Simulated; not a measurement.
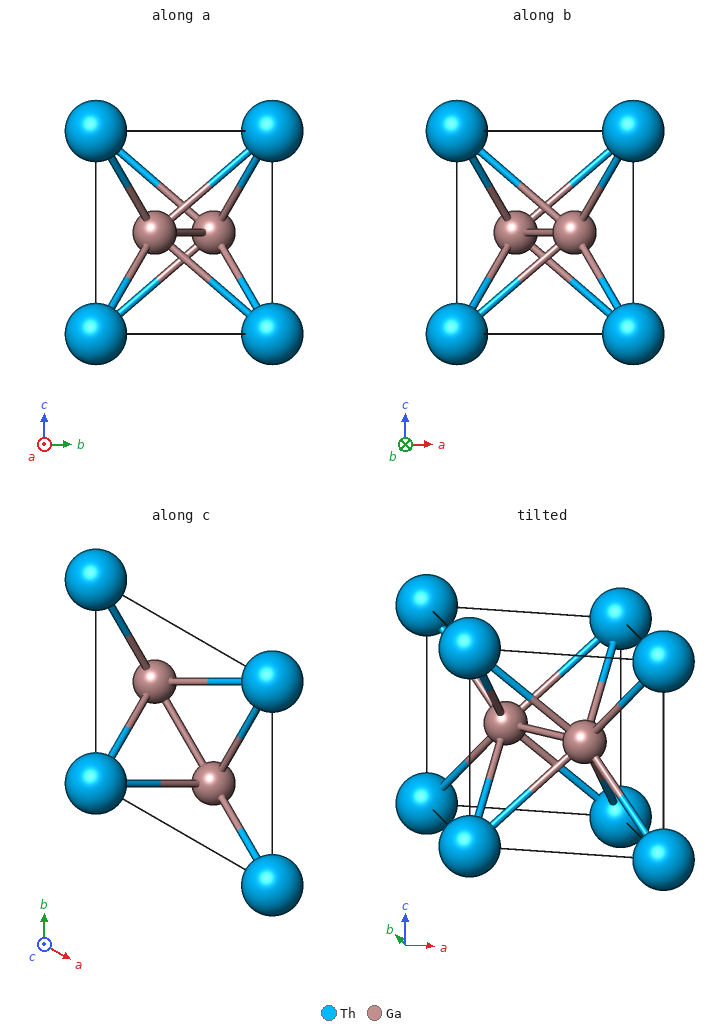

View along the a axis, along the b axis, along the c axis and slightly off an axis, drawn as a ball-and-stick model. Thin lines show the conventional unit cell, with boundary atoms drawn in all their periodic places.

Lattice parameters: a = 4.182 Å, b = 4.182 Å, c = 4.168 Å, α = 90.00°, β = 90.00°, γ = 120.00°.

Q: Give the structure in the form of a table of Wyckoff sites.

A: Space group P6/mmm (No. 191).
```csv
atom,site,x,y,z
Th,1a,0.0000,0.0000,0.0000
Ga,2d,0.3333,0.6667,0.5000
```

Starting structure: a structure type known for this compound. Earlier steps of the study may have refined or changed the cell and positions. It was the input of a calculation with the program.

Timing: the LDA single point behind this (3 atoms in its input) took 12 s (wall time) on 4 threads of Arm Neoverse N1, with a peak memory of 0.51 GiB. The host was shared, so the time is rough. The program was a development build.
